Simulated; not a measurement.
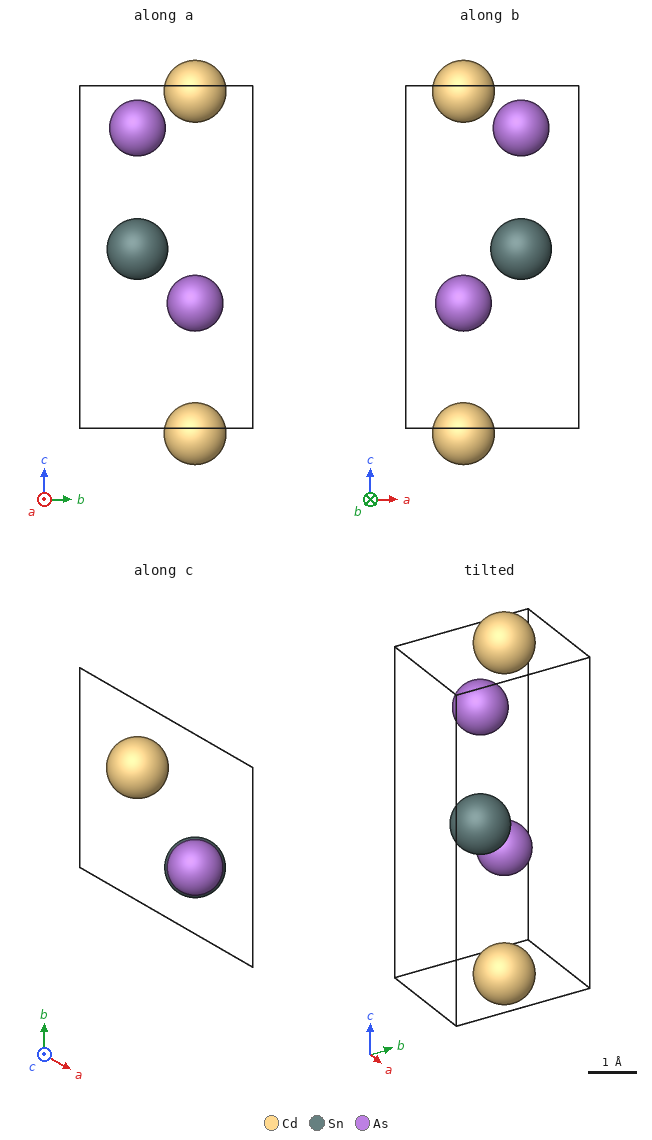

Shown here is a spheres-only view of the crystal, taken along the a axis, along the b axis, along the c axis and slightly off an axis. Atoms at the boundary of the conventional unit cell (the box) are drawn once for each face, edge or corner they touch.

Lattice parameters: a = 4.200 Å, b = 4.200 Å, c = 7.204 Å, α = 90.00°, β = 90.00°, γ = 120.00°.

### From the views, write a table of Wyckoff sites, with free fractional coordinates to two decimals.

Space group P3m1 (No. 156).
```json
{"atom": "Cd", "site": "1b", "x": "0.3333", "y": "0.6667", "z": "0.98"}
{"atom": "Sn", "site": "1c", "x": "0.6667", "y": "0.3333", "z": "0.52"}
{"atom": "As", "site": "1b", "x": "0.3333", "y": "0.6667", "z": "0.37"}
{"atom": "As", "site": "1c", "x": "0.6667", "y": "0.3333", "z": "0.88"}
```

Origin of the cell: a structure type filled with these elements by a generator (whether the compound takes this form wasn't checked). The cell was then strained or its atoms displaced on purpose. It was run through an electronic-structure code as a DFT input.

At this level of theory the cell isn't at rest (compressed, at 4 GPa), so its distances can differ from those at equilibrium, the more so the softer the solid.

Cost: the PBE single point behind this (4 atoms in its input) took 31 s of wall time on 2 threads (processor not recorded). The program was a development build.
